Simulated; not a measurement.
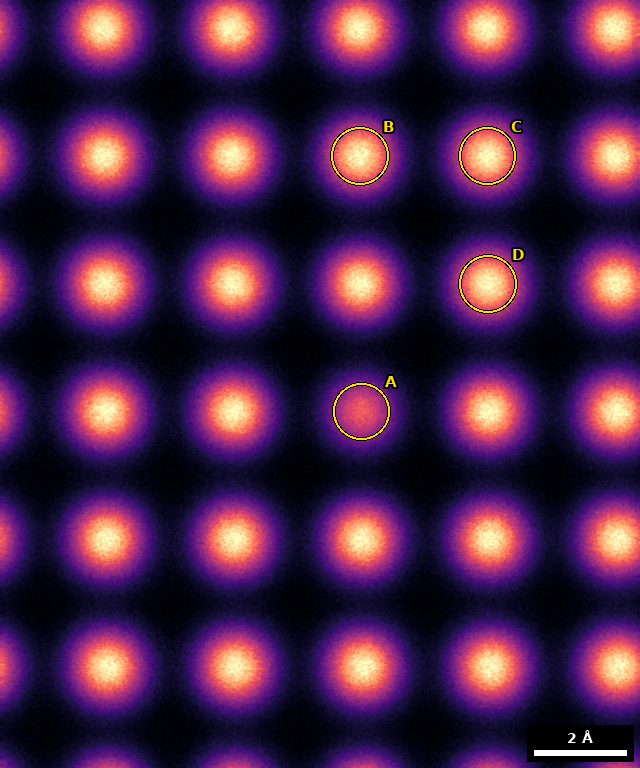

Z-contrast image of Pb (Im-3m, No. 229) along [001]. Simulation: incoherent imaging, intensity Z^1.8 per atom, probe width 1.30 Å, thin sample. The probe carries 15 % of its weight in a tail 2.5 times as wide. Shot noise and a slight drift were added.

The sample is 3 repeats (11.9 Å) thick. One point defect was put into the perfect crystal, without relaxing the atoms around it. Brightness is counted from the darkest point of the image. Host structure: a calculation's starting geometry; the starting structure was generated, so it need not be a known form of this composition.

**Which ringed column holds the defect, and does it scatter more or less than its equals?**

A; it scatters less. The column holds 3 atoms (Pb) through the sample, and one Pb atom is missing, so its peak drops to about 65 % of that of its equals.

Timing: the r2SCAN single point behind this took 14 s of wall time on 2 threads (processor not recorded). The program was a development build.
